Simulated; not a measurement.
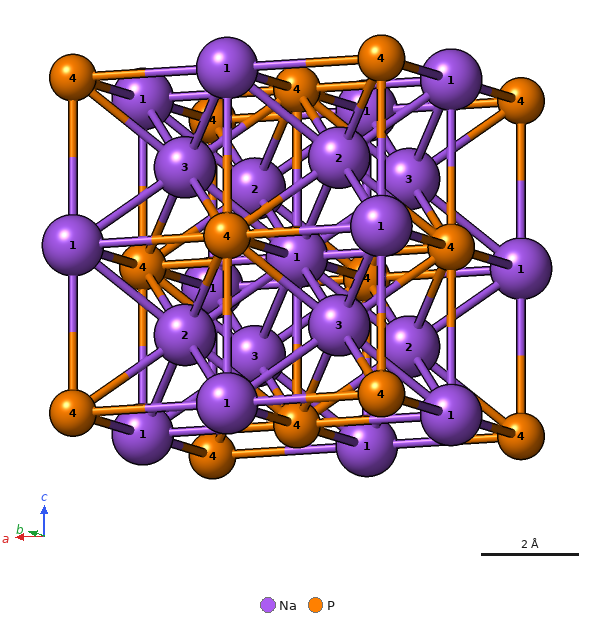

The structure as given in the input (ball-and-stick view of the cell 4 times as large as that of the calculation, set on its symmetry axes, seen at an oblique angle; atoms are numbered from 1 in the order of the input).

Geometry relaxation, with input and output: Na3P (part 1 of 2)

System: Na3P (Fm-3m, 4 atoms in the cell).
Method: DFT PBE, scalar-relativistic, plane waves, PAW, no spin polarisation.

The structure was built on a prototype by a generator; it need not be a known phase. Figures and captions count atoms from 1; the log counts them from 0 in places.

### What the program printed
```
Engine: dft, x86_64-unknown-linux-gnu
Pseudopotentials: kind: paw
Pseudopotential: Na, paw, valence charge 9, recommended cutoff 420 eV (normal), Na.paw
Pseudopotential: P, paw, valence charge 5, recommended cutoff 420 eV (normal), P.paw
Functional definition: PBE
  parameter kappa = 0.804
  parameter beta = 0.06672455060314922
  exchange = pbe_x(kappa = kappa, mu = beta*pi^2/3)
  correlation = pbe_c(beta = beta)
Crystal: 4 atoms, lattice volume = 86.912 Å³
Basis set: ecut = 420 eV, 1687 PW (Γ), exchange–correlation on 72×72×72 points (8 copies of the dense FFT grid, shifted against one another)
Bands: 20, of which v1, the nominal top of the filled ones, is band 16 counted from 1 (15 counted from 0)
Symmetry: 48 space group operations
Space group: Fm-3m (ITA 225), of the structure as read, at distance tolerance 4.4e-5 Å
k-points: 16 of 216
Non-local potential: Na, projectors of the file, l = 0: 3, l = 1: 2, l = 2: 1
Non-local potential: P, projectors of the file, l = 0: 2, l = 1: 2, l = 2: 2
PAW form: soft (Blöchl's): semilocal exchange-correlation on the pseudo side does not see the compensation charge
PAW one-centre angular grid: Na, 110 points (default); XC on 64 Gauss nodes
PAW one-centre angular grid: P, 110 points (default); XC on 64 Gauss nodes
Initial density: superposition of atomic densities (neutral atoms: chi_scale 0, normalization atom), corrected by the library's trained network
Initial wavefunctions: pseudopotential atomic-orbital guess
Functional: x = pbe(κ = 0.804, μ = 0.2195149727645171), c = pbe(β = 0.06672455060314922)
SCF iter   1: F=—  HF=-5216.124491 eV  |F-HF|=—  |Δ(HF+E_count)|=         —  Δρ=1.01e-3  dr2=2.78e-3  ethr=1.77e-3  ⟨swp⟩=5.7  Hψ=1401  notcnv=0
preconditioner: auto → none  [insulator: Δε(μ)=0.506 eV  Ē_g=6.880 eV  σ=0.100 eV  W_gap=1.00  n_scr=14 (ndim 8)  ℏωp=11.3 eV  f_vac=0.000  D(μ)=0.00/eV (n_scr^D=0)  ε∞_Penn≈3.7]
SCF iter   2: F=—  HF=-5216.123528 eV  |F-HF|=—  |Δ(HF+E_count)|=   9.63e-4  Δρ=1.07e-3  dr2=2.47e-3  ethr=8.67e-6  ⟨swp⟩=2.8  Hψ=575  notcnv=0
SCF iter   3: F=—  HF=-5216.122949 eV  |F-HF|=—  |Δ(HF+E_count)|=   5.79e-4  Δρ=3.92e-4  dr2=2.47e-4  ethr=7.73e-6  ⟨swp⟩=2.0  Hψ=372  notcnv=0
SCF iter   4: F=—  HF=-5216.122963 eV  |F-HF|=—  |Δ(HF+E_count)|=   1.41e-5  Δρ=2.04e-4  dr2=9.74e-5  ethr=7.71e-7  ⟨swp⟩=2.1  Hψ=385  notcnv=0
SCF iter   5: F=—  HF=-5216.122918 eV  |F-HF|=—  |Δ(HF+E_count)|=   4.50e-5  Δρ=7.97e-5  dr2=1.68e-5  ethr=3.04e-7  ⟨swp⟩=2.0  Hψ=359  notcnv=0
SCF iter   6: F=—  HF=-5216.122914 eV  |F-HF|=—  |Δ(HF+E_count)|=   4.30e-6  Δρ=3.05e-5  dr2=2.42e-6  ethr=5.26e-8  ⟨swp⟩=2.0  Hψ=371  notcnv=0
SCF iter   7: F=-5216.122913 eV  HF=-5216.122913 eV  |F-HF|=3.36e-8  |Δ(HF+E_count)|=   7.04e-7  Δρ=4.26e-6  dr2=4.22e-8  ethr=3.13e-10  ⟨swp⟩=5.0  Hψ=1391  notcnv=0
SCF 1 converged in 7 iterations: F = -5216.122913 eV  dr2 = 4.22e-8
  greatest PAW one-centre occupation: 0.999 electrons in one spin orbital (limit 2), on the Na atom at site 2 (counted from 0), in its partial waves of l = 0
relax step   1: F+E_penalty+E_count = -5216.12291336 eV  Δ(F+E_penalty+E_count) = +0.000e0 eV  max|allowed force component| = 6.939e-18 eV/Å  Δτ_max = 0.0000 Å  P = -0.444 GPa  Ω = 86.912 Å³  (7 SCF iters, dr2 threshold 1.00e-7 eV, accepted)
Crystal: 4 atoms, lattice volume = 74.811 Å³
Basis set: ecut = 420 eV, 1459 PW (Γ), exchange–correlation on 72×72×72 points (8 copies of the dense FFT grid, shifted against one another)
Initial density: handed on by an earlier stage of this run
Initial wavefunctions: those handed on with the density
iter 1 solved again at ethr=7.15e-5 eV; its pass at ethr=3.10e-3 eV (dr2=2.29e-2 eV) is discarded
SCF iter   1: F=—  HF=-5215.991246 eV  |F-HF|=—  |Δ(HF+E_count)|=         —  Δρ=3.38e-3  dr2=2.29e-2  ethr=7.15e-5  ⟨swp⟩=1.9  Hψ=1813  notcnv=0
preconditioner: auto → none  [insulator: Δε(μ)=1.217 eV  Ē_g=7.539 eV  σ=0.100 eV  W_gap=1.00  n_scr=14 (ndim 8)  ℏωp=12.1 eV  f_vac=0.000  D(μ)=0.00/eV (n_scr^D=0)  ε∞_Penn≈3.6]
SCF iter   2: F=—  HF=-5215.986085 eV  |F-HF|=—  |Δ(HF+E_count)|=   5.16e-3  Δρ=1.77e-3  dr2=2.68e-3  ethr=7.15e-5  ⟨swp⟩=2.0  Hψ=421  notcnv=0
SCF iter   3: F=—  HF=-5215.985651 eV  |F-HF|=—  |Δ(HF+E_count)|=   4.34e-4  Δρ=7.31e-4  dr2=3.58e-4  ethr=8.37e-6  ⟨swp⟩=2.0  Hψ=381  notcnv=0
SCF iter   4: F=—  HF=-5215.985724 eV  |F-HF|=—  |Δ(HF+E_count)|=   7.24e-5  Δρ=1.27e-4  dr2=7.61e-6  ethr=1.12e-6  ⟨swp⟩=2.0  Hψ=368  notcnv=0
SCF iter   5: F=-5215.985726 eV  HF=-5215.985726 eV  |F-HF|=1.76e-7  |Δ(HF+E_count)|=   2.39e-6  Δρ=1.68e-5  dr2=1.05e-7  ethr=1.25e-9  ⟨swp⟩=6.4  Hψ=1786  notcnv=0
SCF 2 converged in 5 iterations: F = -5215.985726 eV  dr2 = 1.05e-7
relax step   2: F+E_penalty+E_count = -5215.98572615 eV  Δ(F+E_penalty+E_count) = +1.372e-1 eV  max|allowed force component| = 5.089e-17 eV/Å  Δτ_max = 0.0000 Å  P = +4.736 GPa  Ω = 74.811 Å³  energy of the carried Pulay correction = +4.926e-4 eV  (5 SCF iters, dr2 threshold 4.00e-7 eV, accepted)
Crystal: 4 atoms, lattice volume = 63.889 Å³
Basis set: ecut = 420 eV, 1243 PW (Γ), exchange–correlation on 72×72×72 points (8 copies of the dense FFT grid, shifted against one another)
iter 1 solved again at ethr=1.36e-4 eV; its pass at ethr=3.10e-3 eV (dr2=4.35e-2 eV) is discarded
SCF iter   1: F=—  HF=-5215.383301 eV  |F-HF|=—  |Δ(HF+E_count)|=         —  Δρ=5.17e-3  dr2=4.37e-2  ethr=1.36e-4  ⟨swp⟩=1.6  Hψ=1834  notcnv=0
preconditioner: auto → none  [insulator: Δε(μ)=1.875 eV  Ē_g=8.254 eV  σ=0.100 eV  W_gap=1.00  n_scr=14 (ndim 8)  ℏωp=13.1 eV  f_vac=0.000  D(μ)=0.00/eV (n_scr^D=0)  ε∞_Penn≈3.5]
SCF iter   2: F=—  HF=-5215.370222 eV  |F-HF|=—  |Δ(HF+E_count)|=   1.31e-2  Δρ=2.24e-3  dr2=2.98e-3  ethr=1.36e-4  ⟨swp⟩=2.0  Hψ=447  notcnv=0
SCF iter   3: F=—  HF=-5215.369665 eV  |F-HF|=—  |Δ(HF+E_count)|=   5.57e-4  Δρ=9.27e-4  dr2=4.42e-4  ethr=9.30e-6  ⟨swp⟩=2.0  Hψ=381  notcnv=0
SCF iter   4: F=—  HF=-5215.369706 eV  |F-HF|=—  |Δ(HF+E_count)|=   4.04e-5  Δρ=1.63e-4  dr2=8.93e-6  ethr=1.38e-6  ⟨swp⟩=2.0  Hψ=368  notcnv=0
SCF iter   5: F=—  HF=-5215.369696 eV  |F-HF|=—  |Δ(HF+E_count)|=   9.96e-6  Δρ=2.11e-5  dr2=1.14e-7  ethr=1.25e-9  ⟨swp⟩=5.6  Hψ=1653  notcnv=0
SCF iter   6: F=-5215.369696 eV  HF=-5215.369696 eV  |F-HF|=7.87e-10  |Δ(HF+E_count)|=   2.00e-7  Δρ=2.24e-6  dr2=1.42e-9  ethr=3.57e-10  ⟨swp⟩=2.0  Hψ=1024  notcnv=0
SCF 3 converged in 6 iterations: F = -5215.369696 eV  dr2 = 1.42e-9
relax step   3: F+E_penalty+E_count = -5215.36969578 eV  Δ(F+E_penalty+E_count) = +6.160e-1 eV  max|allowed force component| = 4.395e-17 eV/Å  Δτ_max = 0.0000 Å  P = +14.535 GPa  Ω = 63.889 Å³  energy of the carried Pulay correction = +1.005e-3 eV  (6 SCF iters, dr2 threshold 4.00e-7 eV, accepted)
Crystal: 4 atoms, lattice volume = 66.395 Å³
Basis set: ecut = 420 eV, 1291 PW (Γ), exchange–correlation on 72×72×72 points (8 copies of the dense FFT grid, shifted against one another)
iter 1 solved again at ethr=1.23e-5 eV; its pass at ethr=3.10e-3 eV (dr2=3.93e-3 eV) is discarded
SCF iter   1: F=—  HF=-5215.574693 eV  |F-HF|=—  |Δ(HF+E_count)|=         —  Δρ=1.49e-3  dr2=3.93e-3  ethr=1.23e-5  ⟨swp⟩=2.0  Hψ=1760  notcnv=0
preconditioner: auto → none  [insulator: Δε(μ)=1.631 eV  Ē_g=7.981 eV  σ=0.100 eV  W_gap=1.00  n_scr=14 (ndim 8)  ℏωp=12.9 eV  f_vac=0.000  D(μ)=0.00/eV (n_scr^D=0)  ε∞_Penn≈3.6]
SCF iter   2: F=—  HF=-5215.573535 eV  |F-HF|=—  |Δ(HF+E_count)|=   1.16e-3  Δρ=6.42e-4  dr2=2.85e-4  ethr=1.23e-5  ⟨swp⟩=2.0  Hψ=389  notcnv=0
SCF iter   3: F=—  HF=-5215.573452 eV  |F-HF|=—  |Δ(HF+E_count)|=   8.23e-5  Δρ=2.56e-4  dr2=3.63e-5  ethr=8.90e-7  ⟨swp⟩=2.1  Hψ=382  notcnv=0
SCF iter   4: F=—  HF=-5215.573455 eV  |F-HF|=—  |Δ(HF+E_count)|=   2.38e-6  Δρ=3.58e-5  dr2=4.63e-7  ethr=1.14e-7  ⟨swp⟩=2.0  Hψ=368  notcnv=0
SCF iter   5: F=-5215.573455 eV  HF=-5215.573455 eV  |F-HF|=1.22e-8  |Δ(HF+E_count)|=   9.74e-8  Δρ=5.31e-6  dr2=6.74e-9  ethr=1.25e-9  ⟨swp⟩=6.8  Hψ=1369  notcnv=0
SCF 4 converged in 5 iterations: F = -5215.573455 eV  dr2 = 6.74e-9
relax step   4: F+E_penalty+E_count = -5215.57345480 eV  Δ(F+E_penalty+E_count) = -2.038e-1 eV  max|allowed force component| = 4.857e-17 eV/Å  Δτ_max = 0.0000 Å  P = +11.612 GPa  Ω = 66.395 Å³  energy of the carried Pulay correction = +8.813e-4 eV  (5 SCF iters, dr2 threshold 4.00e-7 eV, accepted)
Crystal: 4 atoms, lattice volume = 66.043 Å³
iter 1 solved again at ethr=2.12e-7 eV; its pass at ethr=3.10e-3 eV (dr2=6.78e-5 eV) is discarded
SCF iter   1: F=—  HF=-5215.547525 eV  |F-HF|=—  |Δ(HF+E_count)|=         —  Δρ=1.97e-4  dr2=6.78e-5  ethr=2.12e-7  ⟨swp⟩=2.0  Hψ=1686  notcnv=0
preconditioner: auto → none  [insulator: Δε(μ)=1.687 eV  Ē_g=8.031 eV  σ=0.100 eV  W_gap=1.00  n_scr=14 (ndim 8)  ℏωp=12.9 eV  f_vac=0.000  D(μ)=0.00/eV (n_scr^D=0)  ε∞_Penn≈3.6]
SCF iter   2: F=—  HF=-5215.547493 eV  |F-HF|=—  |Δ(HF+E_count)|=   3.23e-5  Δρ=8.39e-5  dr2=4.80e-6  ethr=2.12e-7  ⟨swp⟩=2.0  Hψ=383  notcnv=0
SCF iter   3: F=—  HF=-5215.547492 eV  |F-HF|=—  |Δ(HF+E_count)|=   1.08e-6  Δρ=3.34e-5  dr2=6.20e-7  ethr=1.18e-9  ⟨swp⟩=7.0  Hψ=1372  notcnv=0
SCF iter   4: F=-5215.547492 eV  HF=-5215.547492 eV  |F-HF|=3.12e-10  |Δ(HF+E_count)|=   2.98e-9  Δρ=4.43e-6  dr2=7.10e-9  ethr=1.18e-9  ⟨swp⟩=4.6  Hψ=1104  notcnv=0
SCF 5 converged in 4 iterations: F = -5215.547492 eV  dr2 = 7.10e-9
relax step   5: F+E_penalty+E_count = -5215.54749159 eV  Δ(F+E_penalty+E_count) = +2.596e-2 eV  max|allowed force component| = 7.864e-17 eV/Å  Δτ_max = 0.0000 Å  P = +11.993 GPa  Ω = 66.043 Å³  energy of the carried Pulay correction = +8.985e-4 eV  (4 SCF iters, dr2 threshold 3.77e-7 eV, accepted)
Basis set: ecut = 420 eV, 1243 PW (Γ), exchange–correlation on 64×64×64 points (8 copies of the dense FFT grid, shifted against one another)
Initial wavefunctions: pseudopotential atomic-orbital guess (no wavefunctions were taken with the density)
iter 1 solved again at ethr=1.45e-7 eV; its pass at ethr=3.10e-3 eV (dr2=4.66e-5 eV) is discarded
SCF iter   1: F=—  HF=-5215.546140 eV  |F-HF|=—  |Δ(HF+E_count)|=         —  Δρ=2.08e-4  dr2=3.62e-6  ethr=1.45e-7  ⟨swp⟩=3.3  Hψ=2285  notcnv=0
preconditioner: auto → none  [insulator: Δε(μ)=1.682 eV  Ē_g=8.028 eV  σ=0.100 eV  W_gap=1.00  n_scr=14 (ndim 8)  ℏωp=12.9 eV  f_vac=0.000  D(μ)=0.00/eV (n_scr^D=0)  ε∞_Penn≈3.6]
SCF iter   2: F=—  HF=-5215.546072 eV  |F-HF|=—  |Δ(HF+E_count)|=   6.80e-5  Δρ=9.46e-5  dr2=6.79e-7  ethr=1.13e-8  ⟨swp⟩=2.2  Hψ=527  notcnv=0
SCF iter   3: F=—  HF=-5215.546070 eV  |F-HF|=—  |Δ(HF+E_count)|=   2.61e-6  Δρ=2.20e-5  dr2=3.86e-8  ethr=2.12e-9  ⟨swp⟩=2.5  Hψ=584  notcnv=0
SCF iter   4: F=—  HF=-5215.546070 eV  |F-HF|=—  |Δ(HF+E_count)|=   1.34e-7  Δρ=1.36e-6  dr2=2.17e-9  ethr=1.21e-10  ⟨swp⟩=3.0  Hψ=588  notcnv=0
SCF iter   5: F=-5215.546070 eV  HF=-5215.546070 eV  |F-HF|=5.28e-11  |Δ(HF+E_count)|=  6.46e-10  Δρ=3.29e-7  dr2=3.16e-11  ethr=4.50e-12  ⟨swp⟩=6.6  Hψ=1338  notcnv=0
SCF 6 converged in 5 iterations: F = -5215.546070 eV  dr2 = 3.16e-11
relax step   6: F+E_penalty+E_count = -5215.54606991 eV  Δ(F+E_penalty+E_count) = +1.422e-3 eV  max|allowed force component| = 6.592e-17 eV/Å  Δτ_max = 0.0000 Å  P = +11.997 GPa  Ω = 66.043 Å³  stress off target by 2.82e-3 GPa  SCF on the basis re-selected at this cell (its energy is not comparable with the rows above)  (5 SCF iters)
```

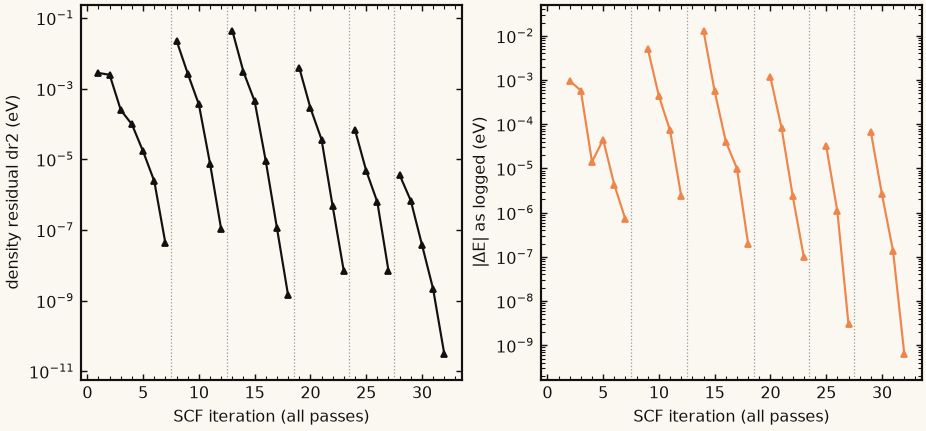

Convergence of the self-consistent field: density residual dr2 and size of the energy change against the SCF iteration. The dotted lines part the SCF passes of the relaxation: geometry steps, rejected trials and re-solves on a re-selected basis. The 6 passes take 4 to 7 iterations each, 32 in all.

Timing: the PBE cell relaxation behind this (4 atoms in its input) took 4.1 s of wall time on 2 threads of Intel Xeon 6975P-C (Granite Rapids), with a peak memory of 0.4 GiB. Launch command: `dft run input.yaml --threads 2 --pin off --max-ram 5120MiB --backend cpu --events-out ev --progress --plain --runs-dir out`. The host was shared with other jobs. The program was a development build.
